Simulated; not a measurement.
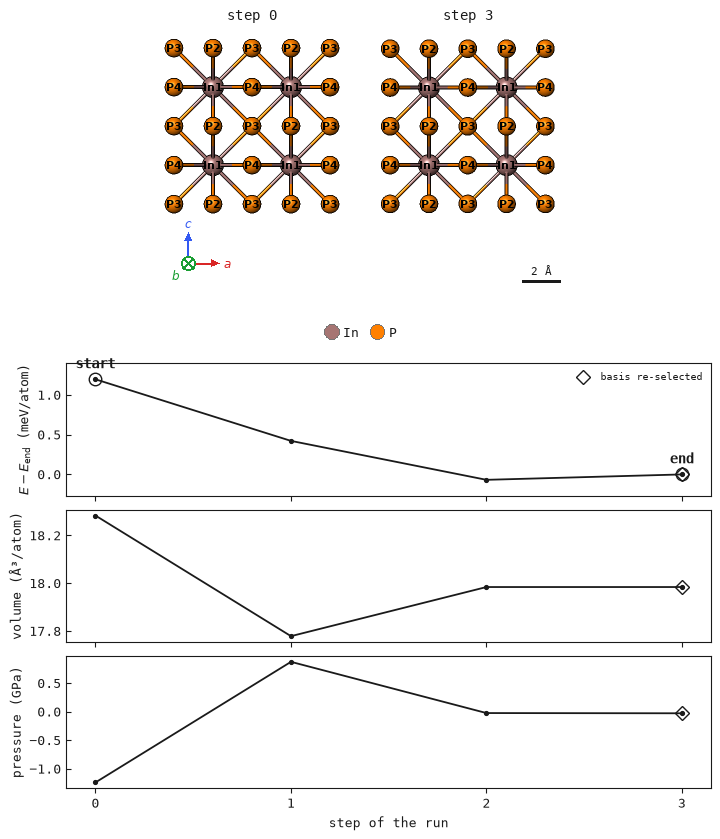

First and last geometry of a relaxation of a crystal of InP3 (built on the Cu3Au (L1_2)_221 type), with the history of the run. A ball-and-stick model of the cell of the calculation, seen along the b axis.

Case: Cu3Au (L1_2) type (Pm-3m, No. 221).

Computed with DFT PBE, scalar-relativistic, plane waves, PAW. (plane-wave cutoff 420 eV; k-point mesh 12 × 12 × 12; occupations gaussian; smearing width 0.1 eV; no spin polarisation; cell and atoms relaxed; force threshold 0.01 eV/Å; at most 80 steps)

> Read the history and describe the run.

It converged. After 2 accepted moves (3 points after the start) the energy has fallen by 1.2 meV per atom. All forces vanish by symmetry, so only the cell relaxes. Pressure: −1.24 GPa at the start and −0.03 GPa at the end. At 1 point the geometry stayed and the basis and grid were re-selected for the new cell (energy shift of 0.1 meV per atom at most each time). No atom moves by more than 0.005 Å relative to the cell. Cell: a = b = c 4.182 → 4.159 Å (−0.5 %). Volume −1.6 %. Near-neighbour distances that change, for instance: In1–P2 2.957 → 2.941 Å. The space group stays Pm-3m (No. 221). The run took 14 s on 1 thread of Intel(R) Xeon(R) 6975P-C (Granite Rapids) (shared host), peak memory 0.43 GiB.
